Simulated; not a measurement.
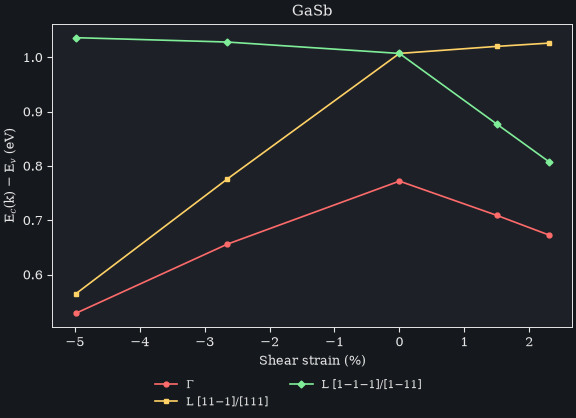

Lowest conduction level at each named k point, counted from the valence-band top at Γ.

System: zincblende GaSb, space group F-43m (No. 216), 2 atoms in the primitive cell, relaxed with r2SCAN; unstrained, cubic a = 6.132 Å. The cell is sheared in the xy plane (engineering strain), and the atoms are relaxed again with r2SCAN. Points keep the names of the unstrained cell; those that the strain makes unlike carry their directions on the cubic axes x, y, z. Computed with an electronic-structure code: HSE06, built-in PAW set, no spin polarisation, no spin-orbit coupling, 6×6×6 k mesh, 420 eV cutoff, Fermi-Dirac smearing of 0.02 eV.

> How does the strain split the L points of the conduction band?

Unstrained, the L points are equivalent. At −4.98 % the lowest conduction level is 0.56 eV at L [11−1]/[111] and 1.04 eV at L [1−1−1]/[1−11] above the valence top, a splitting of 0.47 eV, or 95 meV for each 1 % of strain on average.

The values:
```csv
strain,Γ (eV),L [11−1]/[111] (eV),L [1−1−1]/[1−11] (eV)
−4.98 %,0.53,0.56,1.04
−2.65 %,0.66,0.78,1.03
0 %,0.77,1.01,1.01
+1.5 %,0.71,1.02,0.88
+2.3 %,0.67,1.03,0.81
```

The strain splits the threefold valence top at Γ, and levels count from its highest part. Spin-orbit coupling is left out, which matters for Sb. The PAW data sets were made with another functional. The k mesh is thin for exact exchange.

Time and hardware: 5 timed runs behind this (HSE06 single point; inputs of 2 atoms) needed 36 to 74 s of wall time each (median 64 s), on 2 to 4 threads of AMD EPYC 7R13 (Zen 3) or Arm Neoverse V2 (where recorded), plus one NVIDIA H100 GPU for one of the runs. Some hosts were shared, so the times are rough. The program was a development build.
